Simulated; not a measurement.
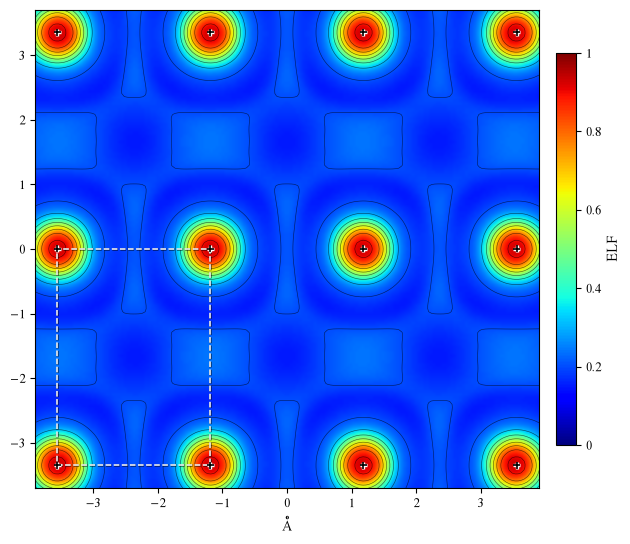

The ELF on a plane through atoms (crosses mark nuclei in the plane).

Level of theory: DFT, r2SCAN, plane waves (500 eV) with PAW, scalar-relativistic.

Candidates:
A. Co, a = 3.41 Å, b = 3.41 Å, c = 3.41 Å, α = 90.00°, β = 90.00°, γ = 90.00°. Space group Fm-3m; set up as Co, fcc; a generated structure, not necessarily the stable one; a base cell at its own volume; computed without spin polarisation.
B. Ir, a = 2.82 Å, b = 2.82 Å, c = 9.23 Å, α = 90.00°, β = 90.00°, γ = 120.00°. Space group P6₃/mmc; set up as Ir, dhcp; a generated structure, not necessarily the stable one; changed on purpose from its base cell (volume × 1.12); computed pressure about −32 GPa in this cell; computed without spin polarisation.
C. Cu, a = 2.37 Å, b = 2.37 Å, c = 2.37 Å, α = 90.00°, β = 90.00°, γ = 90.00°. Space group Pm-3m; set up as Cu, simple cubic; a generated structure, not necessarily the stable one; computed without spin polarisation.

Q: Which system is this?

A: Candidate C: Cu on the (011) plane of the conventional cell, which holds Cu. Cu–Cu (2.37 Å): the ELF is about 0.20 at the midpoint: no shared electron pair shows on this line.

Time and hardware: 3 timed runs behind this needed 7.1 to 33 s of wall time each, on one thread of Intel Xeon Platinum 8259CL (Skylake/Cascade Lake). Launch command: `dft run input.yaml --threads 1 --pin off --max-ram 3584MiB --backend cpu --events-out ev --progress --plain --runs-dir out`. The hosts were shared, and the program was a development build.
